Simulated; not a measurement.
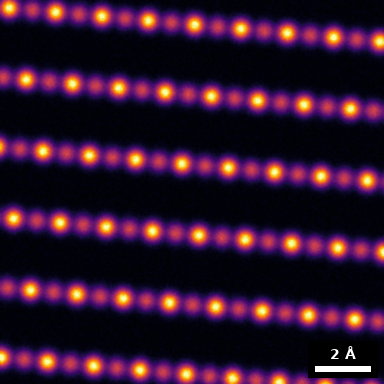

Dark-field STEM-like image of a crystal. Simulation: incoherent imaging, intensity Z^1.7 per atom, probe width 0.52 Å, thin sample. The display is stretched by a gamma of 0.8; percentages refer to the linear signal. Shot noise was added.

**Measure the repeat of the pattern.**

The pattern repeats on a centred rectangular net of 1.7 × 5.2 Å.

**What is the plane group of the image?**

c2mm: perpendicular mirror lines on a centred net, with further twofold points between them.

**How many columns does the smallest repeating cell hold, and how many levels of brightness?**

2 columns in the primitive cell of 4.4 Å², with 2 levels of brightness (about 100, 45 % of the brightest, counted from the darkest point).

The crystal is TePb (F-43m, No. 216) seen along [221]. Atomic positions: the input geometry of an electronic-structure calculation (not necessarily at equilibrium); the starting structure was generated, so it need not be a known form of this composition.

The PBEsol single point behind this (2 atoms in its input) took 2.8 s of wall time on 4 threads (processor not recorded). The program was a development build.
